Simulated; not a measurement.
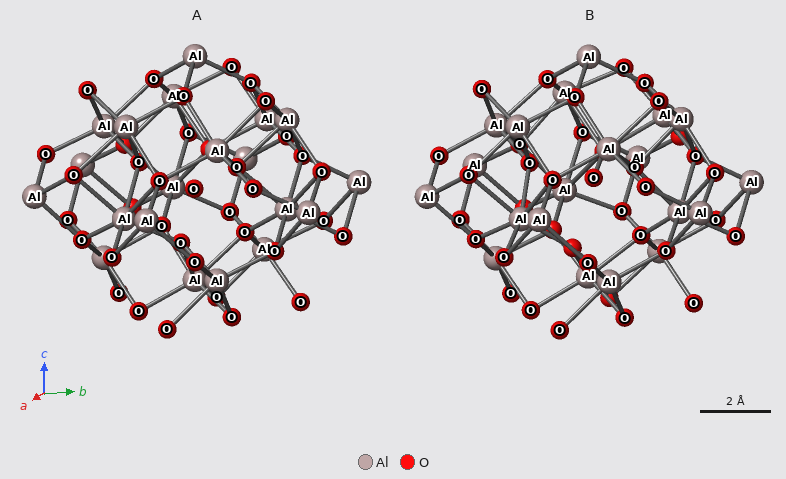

Two geometries of a defect cell of composition Al47O73 (cell charge +1), drawn at one scale. One is the start of a relaxation, the other its converged end. Style: ball-and-stick. Shown: the atoms within 5.0 Å of the atom that moves most (axes of the cell of the calculation (origin shifted)), slightly off an axis.

These are results of DFT, PBEsol, PAW, plane waves, not measurements. (plane-wave cutoff 420 eV; k-point mesh 1 × 1 × 1; mesh shifted by (0.25, 0.25, 0.25); no spin polarisation; atoms relaxed in a fixed cell; force threshold 0.03 eV/Å; at most 80 steps)

Which geometry has the lower energy?

Answer. Structure B is the relaxed one. An O atom moves most: 0.43 Å along [−3 1 2]. By element the largest moves are O 0.43 Å, Al 0.18 Å. The cell doesn't change. Among the contacts that change: O–O 1.885 → 1.278 Å, Al–O 2.000 → 2.272 Å, Al–O 2.012 → 2.253 Å, Al–O 1.859 → 2.053 Å. New near contacts form, among them: O–O (1.88 → 1.28 Å). Bond angles that change, for instance: O–Al–O 85.8° → 96.7°, O–Al–O 77.9° → 87.9°, O–Al–O 161.9° → 171.7°. Over 12 geometry steps the energy falls by 2.651 eV per cell of the calculation. The largest force component goes from 2.6 to 0.025 eV/Å. Cost: 13 s on 1 × NVIDIA GB200 with 8 threads of Arm Neoverse-V2, peak memory 1.9 GiB.

Limits of the set-up: the cell is charged, on a uniform background, and energies carry no finite-size correction.
